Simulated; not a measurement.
Al2FeO4: field-gradient calculation (part 2 of 2)

The same run, continued: Al2FeO4 (Fd-3m, 14 atoms in the cell); DFT, PBE, plane waves, PAW, spin-polarised; cutoff 420 eV, 6×6×6 k-mesh, Fermi–Dirac smearing of 0.05 eV, collinear spins.

Geometry of the input (Å; fractional positions):
```
0.0000  4.0779  4.0779
4.0779  0.0000  4.0779
4.0779  4.0779  0.0000
Al 0.1250  0.1250  0.1250
Al 0.6250  0.1250  0.1250
Al 0.1250  0.1250  0.6250
Al 0.1250  0.6250  0.1250
Fe 0.7500  0.7500  0.7500
Fe 0.5000  0.5000  0.5000
O  0.8898  0.8898  0.8898
O  0.9194  0.3602  0.3602
O  0.8898  0.8898  0.3306
O  0.3602  0.9194  0.3602
O  0.3306  0.8898  0.8898
O  0.3602  0.3602  0.3602
O  0.8898  0.3306  0.8898
O  0.3602  0.3602  0.9194
```

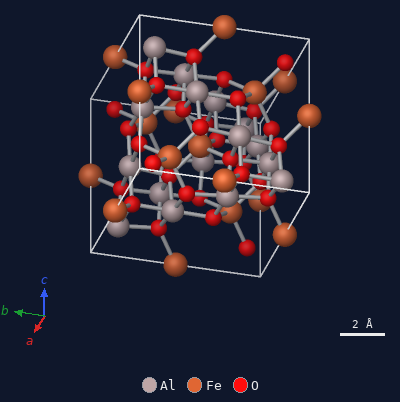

The structure (ball-and-stick view of the cell 4 times as large as that of the calculation, set on its symmetry axes, seen at an oblique angle).

## Output, continued
```
--- Per-component energies (eV) ---
  E_band       = -610.440094
  E_kinetic    = 2214.074227
  E_local      = -8723.428390  (includes V_loc(G=0)·N_el)
  E_nonlocal   = 882.794890
  E_hartree    = 3555.317094
  E_xc         = -988.653752
  E_vxc        = -1177.873876  (∫ρ·V_xc dr)
  E_paw        = -5880.544291  (= ΣΔE_a)
  E_vpaw       = -916.641538  (= ΣTr[D̂ρ^β])
  E_aug_tail   = -0.000011  (compensation charges beyond the density's cutoff)
  E_ewald      = -6723.343648
  E_smearing   = -0.108724  (= −TS)
  E_closure    = 0.000000  (closes the sum)
  Σ components = -15663.892605   (vs F -15663.892605, Δ=0.00e0)
--- Forces (eV/Å), atoms counted from 1 ---
  atom   1  Al    -0.00000000     0.00000000     0.00000000
  atom   2  Al    -0.00000000     0.00000000     0.00000000
  atom   3  Al    -0.00000000     0.00000000    -0.00000000
  atom   4  Al    -0.00000000     0.00000000    -0.00000000
  atom   5  Fe    -0.00000000    -0.00000000     0.00000000
  atom   6  Fe     0.00000000    -0.00000000     0.00000000
  atom   7  O      0.00428406     0.00428406     0.00428406
  atom   8  O     -0.00428406     0.00428406     0.00428406
  atom   9  O     -0.00428406    -0.00428406     0.00428406
  atom  10  O      0.00428406    -0.00428406     0.00428406
  atom  11  O      0.00428406    -0.00428406    -0.00428406
  atom  12  O     -0.00428406    -0.00428406    -0.00428406
  atom  13  O     -0.00428406     0.00428406    -0.00428406
  atom  14  O      0.00428406     0.00428406    -0.00428406
  max |Σ_I F_I| component: 1.73e-18 eV/Å
--- Stress (GPa, compression-positive) ---
        3.981432       0.000000      -0.000000
        0.000000       3.981432      -0.000000
        0.000000      -0.000000       3.981432
  P = ⅓ Tr σ = 3.9814 GPa (39.814 kbar)
--- PAW observables at the nuclei: V_zz in 10²¹ V/m², potentials from the cell's mean, atoms counted from 1 ---
  atom   1  Al V_zz =    -1.095868   η = 0.0000   by run symmetry: allowed   C_q = -3.8846 MHz
            electrostatic potential = -1230.954014 V   contact ρ = 10078.620732 e/Å³   contact ρ_s (e/Å³): all electrons +0.168338, valence +0.169097
  atom   2  Al V_zz =    -1.095868   η = 0.0000   by run symmetry: allowed   C_q = -3.8846 MHz
            electrostatic potential = -1230.954014 V   contact ρ = 10078.620732 e/Å³   contact ρ_s (e/Å³): all electrons +0.168338, valence +0.169097
  atom   3  Al V_zz =    -1.095868   η = 0.0000   by run symmetry: allowed   C_q = -3.8846 MHz
            electrostatic potential = -1230.954014 V   contact ρ = 10078.620732 e/Å³   contact ρ_s (e/Å³): all electrons +0.168338, valence +0.169097
  atom   4  Al V_zz =    -1.095868   η = 0.0000   by run symmetry: allowed   C_q = -3.8846 MHz
            electrostatic potential = -1230.954014 V   contact ρ = 10078.620732 e/Å³   contact ρ_s (e/Å³): all electrons +0.168338, valence +0.169097
  atom   5  Fe V_zz =    -0.000000   η = 0.0000   by run symmetry: forbidden   C_q = -0.0000 MHz
            electrostatic potential = -3205.772894 V   contact ρ = 100559.621557 e/Å³   contact ρ_s (e/Å³): all electrons -3.185499, valence +4.911664
  atom   6  Fe V_zz =    -0.000000   η = 0.0000   by run symmetry: forbidden   C_q = -0.0000 MHz
            electrostatic potential = -3205.772894 V   contact ρ = 100559.621557 e/Å³   contact ρ_s (e/Å³): all electrons -3.185499, valence +4.911664
  atom   7  O  V_zz =    +0.373400   η = 0.0000   by run symmetry: allowed   C_q = -0.2310 MHz
            electrostatic potential = -624.793770 V   contact ρ = 2155.076950 e/Å³   contact ρ_s (e/Å³): all electrons +0.420879, valence +0.520678
  atom   8  O  V_zz =    +0.373400   η = 0.0000   by run symmetry: allowed   C_q = -0.2310 MHz
            electrostatic potential = -624.793770 V   contact ρ = 2155.076950 e/Å³   contact ρ_s (e/Å³): all electrons +0.420879, valence +0.520678
  atom   9  O  V_zz =    +0.373400   η = 0.0000   by run symmetry: allowed   C_q = -0.2310 MHz
            electrostatic potential = -624.793770 V   contact ρ = 2155.076950 e/Å³   contact ρ_s (e/Å³): all electrons +0.420879, valence +0.520678
  atom  10  O  V_zz =    +0.373400   η = 0.0000   by run symmetry: allowed   C_q = -0.2310 MHz
            electrostatic potential = -624.793770 V   contact ρ = 2155.076950 e/Å³   contact ρ_s (e/Å³): all electrons +0.420879, valence +0.520678
  atom  11  O  V_zz =    +0.373400   η = 0.0000   by run symmetry: allowed   C_q = -0.2310 MHz
            electrostatic potential = -624.793770 V   contact ρ = 2155.076950 e/Å³   contact ρ_s (e/Å³): all electrons +0.420879, valence +0.520678
  atom  12  O  V_zz =    +0.373400   η = 0.0000   by run symmetry: allowed   C_q = -0.2310 MHz
            electrostatic potential = -624.793770 V   contact ρ = 2155.076950 e/Å³   contact ρ_s (e/Å³): all electrons +0.420879, valence +0.520678
  atom  13  O  V_zz =    +0.373400   η = 0.0000   by run symmetry: allowed   C_q = -0.2310 MHz
            electrostatic potential = -624.793770 V   contact ρ = 2155.076950 e/Å³   contact ρ_s (e/Å³): all electrons +0.420879, valence +0.520678
  atom  14  O  V_zz =    +0.373400   η = 0.0000   by run symmetry: allowed   C_q = -0.2310 MHz
            electrostatic potential = -624.793770 V   contact ρ = 2155.076950 e/Å³   contact ρ_s (e/Å³): all electrons +0.420879, valence +0.520678
--- Band table (eV; the first three rows and the last of 32) ---
  k-point 0 ↑: bands = ["-78.3238", "-78.3235", "-44.4026", "-44.4026", "-44.4026", "-44.4006", "-44.4006", "-44.4006", "-10.9480", "-9.5395", "-8.9536", "-8.9536", "-8.9536", "-8.6192", "-8.6192", "-8.6192", "1.8611", "2.0009", "2.0009", "2.0009", "2.5710", "2.5881", "2.5881", "4.9945", "4.9945", "4.9945", "5.4585", "5.4585", "5.4585", "5.9858", "5.9858", "5.9858", "6.0251", "6.0251", "6.3912", "6.3912", "6.3912", "6.9328", "6.9328", "6.9328", "8.5833", "8.5833", "8.6062", "8.6062", "9.2169", "9.2169", "9.2169", "9.7769", "9.7769", "9.7769", "12.2552", "16.4084", "16.4084", "16.4084", "16.4190", "16.4190", "16.4190", "17.3915", "17.6397", "19.1304", "19.1304", "20.1356", "20.1356", "20.1356"]
  k-point 1 ↑: bands = ["-78.3238", "-78.3235", "-44.4027", "-44.4027", "-44.4026", "-44.4006", "-44.4005", "-44.4005", "-10.8754", "-9.6051", "-9.0212", "-8.9354", "-8.9354", "-8.6438", "-8.6438", "-8.5967", "1.9877", "2.0946", "2.0946", "2.1836", "2.6174", "2.7158", "2.7158", "4.8688", "4.9457", "4.9457", "5.3723", "5.3723", "5.4557", "5.8055", "5.8055", "6.0065", "6.0065", "6.0346", "6.1492", "6.3992", "6.3992", "6.8052", "6.8052", "6.8728", "8.6087", "8.6087", "8.6641", "8.6641", "9.0623", "9.2335", "9.2335", "9.4947", "9.7374", "9.7374", "12.7131", "16.0095", "16.5237", "16.5237", "16.6493", "16.8990", "16.8990", "17.8077", "18.1233", "19.2793", "19.2793", "19.9856", "20.0566", "20.0566"]
  k-point 2 ↑: bands = ["-78.3238", "-78.3236", "-44.4027", "-44.4027", "-44.4025", "-44.4007", "-44.4004", "-44.4004", "-10.6866", "-9.8050", "-9.1035", "-8.8852", "-8.8852", "-8.7069", "-8.7069", "-8.5786", "2.2834", "2.3139", "2.3139", "2.6258", "2.7701", "3.0220", "3.0220", "4.3792", "4.8318", "4.8318", "5.0574", "5.0574", "5.2090", "5.6648", "5.6648", "5.7159", "5.7159", "6.0617", "6.1612", "6.4480", "6.4480", "6.6790", "6.6790", "6.7240", "8.6525", "8.6525", "8.7037", "8.7721", "8.7721", "9.0296", "9.2574", "9.2574", "9.6452", "9.6452", "13.6907", "15.5077", "16.7363", "17.0143", "17.0143", "17.7978", "17.7978", "18.6153", "19.1246", "19.5233", "19.5233", "19.8955", "19.8955", "19.9032"]
  k-point 15 ↓: bands = ["-74.3726", "-74.3726", "-40.5409", "-40.5409", "-40.5393", "-40.5393", "-40.5376", "-40.5376", "-10.0932", "-10.0932", "-9.0132", "-9.0132", "-8.6596", "-8.6596", "-8.4684", "-8.4684", "2.9896", "2.9896", "3.0761", "3.0761", "3.6897", "3.6897", "4.0416", "4.0416", "4.1953", "4.1953", "4.6479", "4.6479", "5.7571", "5.7571", "6.0871", "6.0871", "6.3269", "6.3269", "6.3503", "6.3503", "6.6969", "6.6969", "7.0064", "7.0064", "11.2582", "11.2582", "11.4363", "11.4363", "12.1243", "12.1243", "12.3677", "12.3677", "12.7912", "12.7912", "16.2431", "16.2431", "17.1040", "17.1040", "18.7670", "18.7670", "19.5366", "19.5366", "19.6933", "19.6933", "20.6408", "20.6408", "20.7809", "20.7809"]
--- Löwdin populations: 14 sites ---
  site symbol       q [e]    m [muB]
     0     Al      1.7921     0.0067
     1     Al      1.7921     0.0067
     2     Al      1.7921     0.0067
     3     Al      1.7921     0.0067
     4     Fe     14.7834     3.5294
     5     Fe     14.7834     3.5294
     6      O      6.8288     0.1022
     7      O      6.8288     0.1022
     8      O      6.8288     0.1022
     9      O      6.8288     0.1022
    10      O      6.8288     0.1022
    11      O      6.8288     0.1022
    12      O      6.8288     0.1022
    13      O      6.8288     0.1022
  spilling = 0.006897 (of n_electrons = 92.000000)
```

## File populations.tsv
```
# site	symbol	l	j	q_up	q_dn
# orbitals = lowdin
# n_electrons = 92.000000
# spilling = 0.006897
0	Al	0_3S	-	0.256118	0.253795
0	Al	1_3P	-	0.643269	0.638873
1	Al	0_3S	-	0.256118	0.253795
1	Al	1_3P	-	0.643269	0.638873
2	Al	0_3S	-	0.256118	0.253795
2	Al	1_3P	-	0.643269	0.638873
3	Al	0_3S	-	0.256118	0.253795
3	Al	1_3P	-	0.643269	0.638873
4	Fe	0_3S	-	0.991035	0.991479
4	Fe	0_4S	-	0.209826	0.183099
4	Fe	1_3P	-	2.997358	2.995909
4	Fe	2_3D	-	4.958214	1.456514
5	Fe	0_3S	-	0.991035	0.991479
5	Fe	0_4S	-	0.209826	0.183099
5	Fe	1_3P	-	2.997358	2.995909
5	Fe	2_3D	-	4.958214	1.456514
6	O	0_2S	-	0.834097	0.823826
6	O	1_2P	-	2.631385	2.539493
7	O	0_2S	-	0.834097	0.823826
7	O	1_2P	-	2.631385	2.539493
8	O	0_2S	-	0.834097	0.823826
8	O	1_2P	-	2.631385	2.539493
9	O	0_2S	-	0.834097	0.823826
9	O	1_2P	-	2.631385	2.539493
10	O	0_2S	-	0.834097	0.823826
10	O	1_2P	-	2.631385	2.539493
11	O	0_2S	-	0.834097	0.823826
11	O	1_2P	-	2.631385	2.539493
12	O	0_2S	-	0.834097	0.823826
12	O	1_2P	-	2.631385	2.539493
13	O	0_2S	-	0.834097	0.823826
13	O	1_2P	-	2.631385	2.539493
```

## Key numbers

| quantity | value |
| --- | --- |
| outcome | converged |
| space group (tolerance 0.01 Å) | Fd-3m (227) |
| electrons treated | 92 |
| free energy | −15663.8926 eV |
| Fermi energy | 11.313 eV |
| net moment of the cell | 8.00 μB |
| integrated absolute moment | 8.01 μB |
| pressure | 3.98 GPa |
| field gradient V_zz (10²¹ V/m²) | Al −1.10, Al −1.10, Al −1.10, Al −1.10, Fe 0.0000, Fe 0.0000, O 0.37, O 0.37 (the first 8 of 14 sites) |
| largest force (length of the vector) | 0.007 eV/Å |
| hardware | 1 thread of Intel Xeon (Granite Rapids), 192 GiB of memory available, shared host |
| wall time | 18 s |
| peak memory | 1 GiB |

## Notes

Settings noted for this run: basis.ecutrho_ratio = 12. The electronic state found may not be the lowest one. Warnings of the run: another magnetic order may lie lower.
